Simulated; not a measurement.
# HfSi2: geometry relaxation (part 1 of 2)

System: HfSi2 (Cmcm, 6 atoms in the cell).
Method: DFT PBE, scalar-relativistic, plane waves, PAW, no spin polarisation.

The structure was built on a prototype by a generator; it need not be a known phase. Figures and captions count atoms from 1; the log counts them from 0 in places.

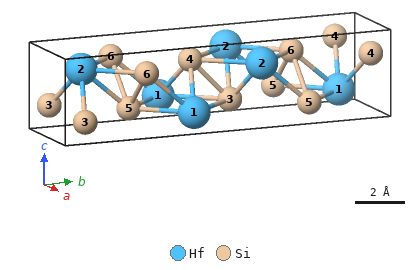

**Figure 1.** The starting structure (ball-and-stick view of the cell 2 times as large as that of the calculation, set on its symmetry axes, seen slightly off an axis; atoms are numbered from 1 in the order of the input). An atom can appear more than once, as a periodic image.

## Input file
```yaml
crystal:
  lattice:
    - [1.8440760925, -7.2774262955, 0.0]
    - [1.8440760925, 7.2774262955, 0.0]
    - [0.0, 0.0, 3.6288253403]
  atoms:
    - { symbol: Hf, position: [0.604, 0.396, 0.25] }
    - { symbol: Hf, position: [0.396, 0.604, 0.75] }
    - { symbol: Si, position: [0.939, 0.061, 0.25] }
    - { symbol: Si, position: [0.061, 0.939, 0.75] }
    - { symbol: Si, position: [0.25, 0.75, 0.25] }
    - { symbol: Si, position: [0.75, 0.25, 0.75] }
basis:
  ecutwfc: 420
kpoints:
  mp_grid: { grid: [6, 6, 6] }
hamiltonian:
  xc: pbe
scf:
  occupations: { method: gaussian, width: 0.1 }
output:
  forces: true
  stress: true
  eigenvalues: true
relax:
  adjacent_minimum: "off"
  f_tol: 0.05
  max_steps: 80
  cell: { stress_tol: 0.5 }
```

Machine: 8 threads of Arm Neoverse V1, 24 GiB of memory available, shared host.

Command:
```bash
dft run input.yaml --threads 8 --pin off --max-ram 15360MiB --backend cpu --events-out ev --progress --plain --runs-dir out
```

## Output
```
basis.fft_grid_basis auto: the FFT boxes are laid along the combinations [[1, 1, 0], [0, 1, 0], [0, 0, 1]] of the cell's own vectors, 3.688, 7.507 and 3.629 Å long. The dense box has 25×54×25 points. Along the cell's own vectors, as sized, it would have 54×54×25, 2.16 times as many. Of the 8 symmetry operations that the crystal satisfies within crystal.symmetry.tolerance (time reversal apart; of a slab, those that keep its plane) the dense box along the cell's own vectors carries 8, and the one as laid loses 4 of those. basis.fft_grid_basis: typed keeps the cell's own vectors: state it where this run's energies or levels are differenced outside the engine with another run's, or held beside a run that keeps those vectors.
Engine: dft, aarch64-unknown-linux-gnu
Pseudopotentials: kind: paw
Pseudopotential: Hf, paw, valence charge 26, recommended cutoff 420 eV (normal), Hf.paw
Pseudopotential: Si, paw, valence charge 4, recommended cutoff 420 eV (normal), Si.paw
Functional definition: PBE
  parameter kappa = 0.804
  parameter beta = 0.06672455060314922
  exchange = pbe_x(kappa = kappa, mu = beta*pi^2/3)
  correlation = pbe_c(beta = beta)
Crystal: 6 atoms, lattice volume = 97.399 Å³
Basis set: ecut = 420 eV, 1907 PW (Γ), FFT grids on a1+a2, a2, a3, exchange–correlation on 50×108×50 points (8 copies of the dense FFT grid, shifted against one another)
Bands: 41, of which v1, the nominal top of the filled ones, is band 34 counted from 1 (33 counted from 0)
Symmetry: 8 space group operations
Space group: Cmcm (ITA 63), of the structure as read, at distance tolerance 4.6e-5 Å
k-points: 52 of 216
Non-local potential: Hf, projectors of the file, l = 0: 3, l = 1: 2, l = 2: 2, l = 3: 3
Non-local potential: Si, projectors of the file, l = 0: 2, l = 1: 2, l = 2: 2
PAW form: soft (Blöchl's): semilocal exchange-correlation on the pseudo side does not see the compensation charge
PAW one-centre angular grid: Hf, 590 points (default); XC on 64 Gauss nodes
PAW one-centre angular grid: Si, 110 points (default); XC on 64 Gauss nodes
Initial density: superposition of atomic densities (neutral atoms: chi_scale 0, normalization atom), corrected by the library's trained network
Initial wavefunctions: pseudopotential atomic-orbital guess
Functional: x = pbe(κ = 0.804, μ = 0.2195149727645171), c = pbe(β = 0.06672455060314922)
SCF iter   1: F=—  HF=-33989.240296 eV  |F-HF|=—  |Δ(HF+E_count)|=         —  Δρ=2.71e-3  dr2=2.33e-2  ethr=1.77e-3  ⟨swp⟩=6.5  Hψ=8324  notcnv=0
preconditioner: auto → Kerker (q_TF=auto, 2.570 Å⁻¹)  [metal: Δε(μ)=0.027 eV  Ē_g=10.962 eV  σ=0.100 eV  W_gap=0.15  n_scr=30 (ndim 8)  ℏωp=27.1 eV  f_vac=0.000  D(μ)=1.73/eV (n_scr^D=10)]
SCF iter   2: F=—  HF=-33989.240443 eV  |F-HF|=—  |Δ(HF+E_count)|=   1.46e-4  Δρ=1.64e-3  dr2=1.00e-2  ethr=3.43e-5  ⟨swp⟩=1.9  Hψ=2660  notcnv=0
SCF iter   3: F=—  HF=-33989.239841 eV  |F-HF|=—  |Δ(HF+E_count)|=   6.02e-4  Δρ=3.00e-4  dr2=2.68e-4  ethr=1.47e-5  ⟨swp⟩=2.0  Hψ=2496  notcnv=0
SCF iter   4: F=—  HF=-33989.239741 eV  |F-HF|=—  |Δ(HF+E_count)|=   9.93e-5  Δρ=2.66e-4  dr2=1.11e-4  ethr=3.94e-7  ⟨swp⟩=2.0  Hψ=3821  notcnv=0  defer=1
SCF iter   5: F=—  HF=-33989.239697 eV  |F-HF|=—  |Δ(HF+E_count)|=   4.48e-5  Δρ=9.38e-5  dr2=2.13e-5  ethr=1.64e-7  ⟨swp⟩=2.0  Hψ=3391  notcnv=0
SCF iter   6: F=—  HF=-33989.239714 eV  |F-HF|=—  |Δ(HF+E_count)|=   1.74e-5  Δρ=2.75e-5  dr2=1.34e-6  ethr=3.13e-8  ⟨swp⟩=2.2  Hψ=2782  notcnv=0
SCF iter   7: F=-33989.239714 eV  HF=-33989.239714 eV  |F-HF|=8.53e-9  |Δ(HF+E_count)|=   2.31e-7  Δρ=5.43e-6  dr2=4.11e-8  ethr=1.47e-10  ⟨swp⟩=7.7  Hψ=10876  notcnv=0
SCF 1 converged in 7 iterations: F = -33989.239714 eV  dr2 = 4.11e-8
  greatest PAW one-centre occupation: 0.998 electrons in one spin orbital (limit 2), on the Hf atom at site 1 (counted from 0), in its partial waves of l = 0
relax step   1: F+E_penalty+E_count = -33989.23971381 eV  Δ(F+E_penalty+E_count) = +0.000e0 eV  max|allowed force component| = 8.608e-1 eV/Å  Δτ_max = 0.0000 Å  P = +1.046 GPa  Ω = 97.399 Å³  (7 SCF iters, dr2 threshold 1.00e-7 eV, accepted)
Crystal: 6 atoms, lattice volume = 99.049 Å³
Basis set: ecut = 420 eV, 1943 PW (Γ), FFT grids on a1+a2, a2, a3, exchange–correlation on 50×108×50 points (8 copies of the dense FFT grid, shifted against one another)
Initial density: handed on by an earlier stage of this run
Initial wavefunctions: those handed on with the density
iter 1 solved again at ethr=1.21e-4 eV; its pass at ethr=3.10e-3 eV (dr2=8.22e-2 eV) is discarded
SCF iter   1: F=—  HF=-33989.333823 eV  |F-HF|=—  |Δ(HF+E_count)|=         —  Δρ=4.92e-3  dr2=7.70e-2  ethr=1.21e-4  ⟨swp⟩=1.0  Hψ=10386  notcnv=0
preconditioner: auto → Kerker (q_TF=auto, 2.563 Å⁻¹)  [metal: Δε(μ)=0.000 eV  Ē_g=10.931 eV  σ=0.100 eV  W_gap=0.00  n_scr=30 (ndim 8)  ℏωp=26.9 eV  f_vac=0.000  D(μ)=1.43/eV (n_scr^D=2)]
SCF iter   2: F=—  HF=-33989.324368 eV  |F-HF|=—  |Δ(HF+E_count)|=   9.45e-3  Δρ=2.97e-3  dr2=3.10e-2  ethr=1.13e-4  ⟨swp⟩=1.1  Hψ=2137  notcnv=0
SCF iter   3: F=—  HF=-33989.318086 eV  |F-HF|=—  |Δ(HF+E_count)|=   6.28e-3  Δρ=4.33e-4  dr2=6.68e-4  ethr=4.56e-5  ⟨swp⟩=2.0  Hψ=2491  notcnv=0
SCF iter   4: F=—  HF=-33989.318067 eV  |F-HF|=—  |Δ(HF+E_count)|=   1.96e-5  Δρ=2.95e-4  dr2=9.88e-5  ethr=9.82e-7  ⟨swp⟩=2.0  Hψ=3909  notcnv=0
SCF iter   5: F=—  HF=-33989.317987 eV  |F-HF|=—  |Δ(HF+E_count)|=   7.94e-5  Δρ=1.17e-4  dr2=1.87e-5  ethr=1.45e-7  ⟨swp⟩=2.0  Hψ=3906  notcnv=0
SCF iter   6: F=—  HF=-33989.317984 eV  |F-HF|=—  |Δ(HF+E_count)|=   3.34e-6  Δρ=2.84e-5  dr2=2.15e-6  ethr=2.74e-8  ⟨swp⟩=2.0  Hψ=3414  notcnv=0
SCF iter   7: F=-33989.317984 eV  HF=-33989.317984 eV  |F-HF|=1.58e-8  |Δ(HF+E_count)|=   2.66e-7  Δρ=7.11e-6  dr2=6.92e-8  ethr=8.82e-10  ⟨swp⟩=6.8  Hψ=9692  notcnv=0
SCF 2 converged in 7 iterations: F = -33989.317984 eV  dr2 = 6.92e-8
relax step   2: F+E_penalty+E_count = -33989.31798380 eV  Δ(F+E_penalty+E_count) = -7.827e-2 eV  max|allowed force component| = 2.421e-1 eV/Å  Δτ_max = 0.0666 Å  P = -1.187 GPa  Ω = 99.049 Å³  energy of the carried Pulay correction = -3.691e-4 eV  (7 SCF iters, dr2 threshold 6.00e-7 eV, accepted)
Crystal: 6 atoms, lattice volume = 98.232 Å³
Basis set: ecut = 420 eV, 1919 PW (Γ), FFT grids on a1+a2, a2, a3, exchange–correlation on 50×108×50 points (8 copies of the dense FFT grid, shifted against one another)
iter 1 solved again at ethr=4.56e-5 eV; its pass at ethr=3.10e-3 eV (dr2=3.10e-2 eV) is discarded
SCF iter   1: F=—  HF=-33989.334414 eV  |F-HF|=—  |Δ(HF+E_count)|=         —  Δρ=2.93e-3  dr2=3.32e-2  ethr=4.56e-5  ⟨swp⟩=1.0  Hψ=10169  notcnv=0
preconditioner: auto → Kerker (q_TF=auto, 2.566 Å⁻¹)  [metal: Δε(μ)=0.049 eV  Ē_g=10.961 eV  σ=0.100 eV  W_gap=0.27  n_scr=30 (ndim 8)  ℏωp=27.0 eV  f_vac=0.000  D(μ)=1.22/eV (n_scr^D=2)]
SCF iter   2: F=—  HF=-33989.330271 eV  |F-HF|=—  |Δ(HF+E_count)|=   4.14e-3  Δρ=1.76e-3  dr2=1.42e-2  ethr=4.56e-5  ⟨swp⟩=1.2  Hψ=2142  notcnv=0
SCF iter   3: F=—  HF=-33989.327818 eV  |F-HF|=—  |Δ(HF+E_count)|=   2.45e-3  Δρ=4.10e-4  dr2=4.18e-4  ethr=2.09e-5  ⟨swp⟩=2.7  Hψ=3335  notcnv=0
SCF iter   4: F=—  HF=-33989.327452 eV  |F-HF|=—  |Δ(HF+E_count)|=   3.66e-4  Δρ=2.52e-4  dr2=1.69e-4  ethr=6.15e-7  ⟨swp⟩=2.0  Hψ=3907  notcnv=0
SCF iter   5: F=—  HF=-33989.327448 eV  |F-HF|=—  |Δ(HF+E_count)|=   4.04e-6  Δρ=8.01e-5  dr2=7.99e-6  ethr=2.48e-7  ⟨swp⟩=2.0  Hψ=2487  notcnv=0
SCF iter   6: F=—  HF=-33989.327446 eV  |F-HF|=—  |Δ(HF+E_count)|=   1.29e-6  Δρ=2.14e-5  dr2=9.34e-7  ethr=1.18e-8  ⟨swp⟩=2.0  Hψ=3904  notcnv=0
SCF iter   7: F=-33989.327446 eV  HF=-33989.327446 eV  |F-HF|=2.91e-11  |Δ(HF+E_count)|=   2.13e-7  Δρ=3.91e-6  dr2=2.75e-8  ethr=8.82e-10  ⟨swp⟩=6.0  Hψ=8899  notcnv=0
SCF 3 converged in 7 iterations: F = -33989.327446 eV  dr2 = 2.75e-8
relax step   3: F+E_penalty+E_count = -33989.32744615 eV  Δ(F+E_penalty+E_count) = -9.462e-3 eV  max|allowed force component| = 2.417e-1 eV/Å  Δτ_max = 0.0439 Å  P = +0.403 GPa  Ω = 98.232 Å³  energy of the carried Pulay correction = -1.872e-4 eV  (7 SCF iters, dr2 threshold 6.00e-7 eV, accepted)
Crystal: 6 atoms, lattice volume = 98.410 Å³
Basis set: ecut = 420 eV, 1927 PW (Γ), FFT grids on a1+a2, a2, a3, exchange–correlation on 50×108×50 points (8 copies of the dense FFT grid, shifted against one another)
iter 1 solved again at ethr=8.06e-6 eV; its pass at ethr=3.10e-3 eV (dr2=5.48e-3 eV) is discarded
SCF iter   1: F=—  HF=-33989.337420 eV  |F-HF|=—  |Δ(HF+E_count)|=         —  Δρ=1.48e-3  dr2=5.85e-3  ethr=8.06e-6  ⟨swp⟩=2.2  Hψ=9608  notcnv=0
preconditioner: auto → Kerker (q_TF=auto, 2.565 Å⁻¹)  [metal: Δε(μ)=0.004 eV  Ē_g=10.971 eV  σ=0.100 eV  W_gap=0.03  n_scr=30 (ndim 8)  ℏωp=27.0 eV  f_vac=0.000  D(μ)=1.44/eV (n_scr^D=2)]
SCF iter   2: F=—  HF=-33989.336559 eV  |F-HF|=—  |Δ(HF+E_count)|=   8.61e-4  Δρ=8.85e-4  dr2=2.39e-3  ethr=8.06e-6  ⟨swp⟩=1.4  Hψ=2168  notcnv=0
SCF iter   3: F=—  HF=-33989.336044 eV  |F-HF|=—  |Δ(HF+E_count)|=   5.15e-4  Δρ=1.85e-4  dr2=8.18e-5  ethr=3.52e-6  ⟨swp⟩=3.0  Hψ=3639  notcnv=0
SCF iter   4: F=—  HF=-33989.336008 eV  |F-HF|=—  |Δ(HF+E_count)|=   3.68e-5  Δρ=1.01e-4  dr2=3.02e-5  ethr=1.20e-7  ⟨swp⟩=2.0  Hψ=3905  notcnv=0
SCF iter   5: F=—  HF=-33989.336002 eV  |F-HF|=—  |Δ(HF+E_count)|=   5.76e-6  Δρ=4.04e-5  dr2=1.89e-6  ethr=4.44e-8  ⟨swp⟩=2.0  Hψ=2541  notcnv=0
SCF iter   6: F=-33989.336001 eV  HF=-33989.336001 eV  |F-HF|=1.35e-7  |Δ(HF+E_count)|=   3.93e-7  Δρ=8.97e-6  dr2=1.97e-7  ethr=8.82e-10  ⟨swp⟩=6.3  Hψ=9389  notcnv=0
SCF 4 converged in 6 iterations: F = -33989.336001 eV  dr2 = 1.97e-7
relax step   4: F+E_penalty+E_count = -33989.33600134 eV  Δ(F+E_penalty+E_count) = -8.555e-3 eV  max|allowed force component| = 1.390e-2 eV/Å  Δτ_max = 0.0176 Å  P = -0.036 GPa  Ω = 98.410 Å³  energy of the carried Pulay correction = -2.271e-4 eV  (6 SCF iters, dr2 threshold 6.00e-7 eV, accepted)
Initial wavefunctions: pseudopotential atomic-orbital guess (no wavefunctions were taken with the density)
iter 1 solved again at ethr=1.45e-7 eV; its pass at ethr=3.10e-3 eV (dr2=9.84e-5 eV) is discarded
SCF iter   1: F=—  HF=-33989.336189 eV  |F-HF|=—  |Δ(HF+E_count)|=         —  Δρ=1.31e-5  dr2=2.10e-7  ethr=1.45e-7  ⟨swp⟩=3.0  Hψ=13407  notcnv=0
preconditioner: auto → Kerker (q_TF=auto, 2.565 Å⁻¹)  [metal: Δε(μ)=0.044 eV  Ē_g=10.965 eV  σ=0.100 eV  W_gap=0.23  n_scr=30 (ndim 8)  ℏωp=27.0 eV  f_vac=0.000  D(μ)=1.44/eV (n_scr^D=2)]
SCF iter   2: F=—  HF=-33989.336228 eV  |F-HF|=—  |Δ(HF+E_count)|=   3.85e-5  Δρ=1.02e-5  dr2=1.38e-7  ethr=3.09e-10  ⟨swp⟩=2.0  Hψ=3905  notcnv=0
SCF iter   3: F=—  HF=-33989.336228 eV  |F-HF|=—  |Δ(HF+E_count)|=   1.52e-9  Δρ=4.76e-6  dr2=5.00e-8  ethr=2.03e-10  ⟨swp⟩=2.4  Hψ=3641  notcnv=0
SCF iter   4: F=—  HF=-33989.336228 eV  |F-HF|=—  |Δ(HF+E_count)|=   8.69e-9  Δρ=1.33e-6  dr2=6.41e-9  ethr=7.35e-11  ⟨swp⟩=2.0  Hψ=3454  notcnv=0
SCF iter   5: F=-33989.336228 eV  HF=-33989.336228 eV  |F-HF|=2.84e-10  |Δ(HF+E_count)|=  4.29e-10  Δρ=5.23e-7  dr2=2.96e-10  ethr=8.82e-12  ⟨swp⟩=4.8  Hψ=7997  notcnv=0
SCF 5 converged in 5 iterations: F = -33989.336228 eV  dr2 = 2.96e-10
relax step   5: F+E_penalty+E_count = -33989.33622784 eV  Δ(F+E_penalty+E_count) = -2.265e-4 eV  max|allowed force component| = 1.396e-2 eV/Å  Δτ_max = 0.0000 Å  P = -0.034 GPa  Ω = 98.410 Å³  stress off target by 1.70e-1 GPa  SCF on the basis re-selected at this cell (its energy is not comparable with the rows above)  (5 SCF iters)
```

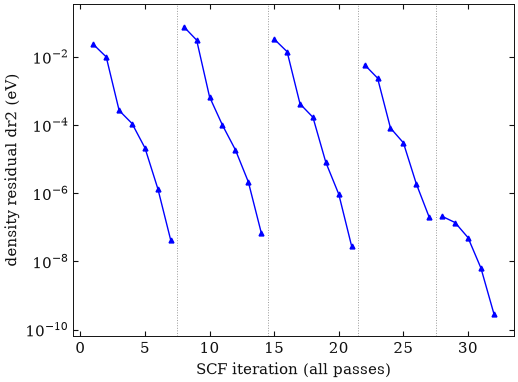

**Figure 2.** Convergence of the self-consistent field: density residual dr2 against the SCF iteration. The dotted lines part the SCF passes of the relaxation: geometry steps, rejected trials and re-solves on a re-selected basis. The 5 passes take 5 to 7 iterations each, 32 in all.

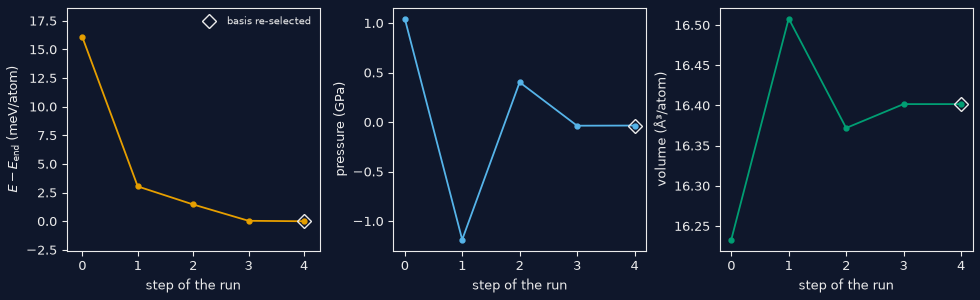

**Figure 3.** Progress of the relaxation, step by step (the first geometry is step 0 here and step 1 in the log).

Run time: the PBE cell relaxation behind this (6 atoms in its input) took 9.5 s on 8 threads of Arm Neoverse V1. The machine was shared with other jobs. The program was a development build.
